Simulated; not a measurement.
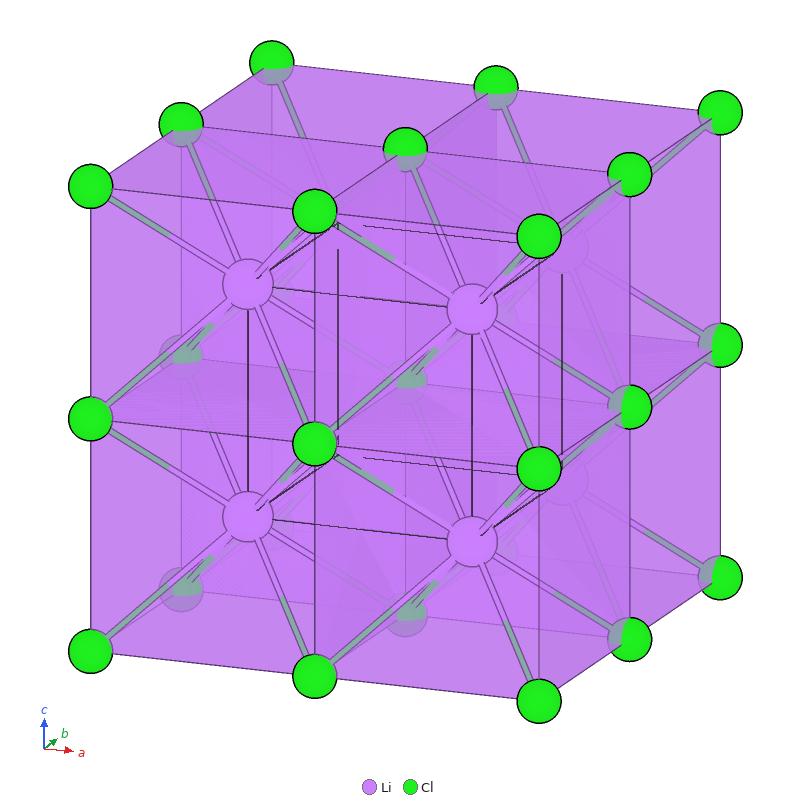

The crystal in a polyhedral representation, seen slightly off an axis. The edges of the conventional unit cell are marked. Some atoms of the next cells are drawn as well.

LiCl, caesium chloride (CsCl, B2) type, space group Pm-3m (No. 221), a = 3.329 Å, b = 3.329 Å, c = 3.329 Å, α = 90.00°, β = 90.00°, γ = 90.00°. Origin of the cell: a structure type filled with these elements by a generator (whether the compound takes this form wasn't checked). The cell was then strained or its atoms displaced on purpose. A calculation with the program used it as input.

This one geometry was computed with an electronic-structure code (DFT, plane waves, PAW) at three levels of theory: HSE06, r2SCAN and PBE. It was relaxed with r2SCAN and then strained.

### How does the band gap change with the level of theory?

PBE: a gap of 4.22 eV, indirect; r2SCAN: a gap of 5.04 eV, indirect; HSE06: a gap of 5.47 eV, indirect.

### Collect the results in a table.

| level | cutoff (eV) | k-mesh of the run's cell | gap (eV) | pressure (GPa) |
| --- | --- | --- | --- | --- |
| HSE06 | 420 | 6×6×6 | 5.47 | -1.7 |
| r2SCAN | 500 | 8×8×8 | 5.04 | -1.6 |
| PBE | 420 | 8×8×8 | 4.22 | -1.2 |

Gaps are taken on the k-mesh, the band path or extra points of each run.

Wall times with 2 atoms in the input: PBE single point, 1.2 s; r2SCAN single point, 2.2 s; HSE06 single point, 34 s. They ran on 4 threads (processor not recorded). Launch command: `dft run input.yaml --threads 4 --pin off --max-ram 3686MiB --backend cpu --events-out ev --progress --plain --runs-dir out`. The times give a sense of scale, and aren't a controlled comparison. The program was a development build.
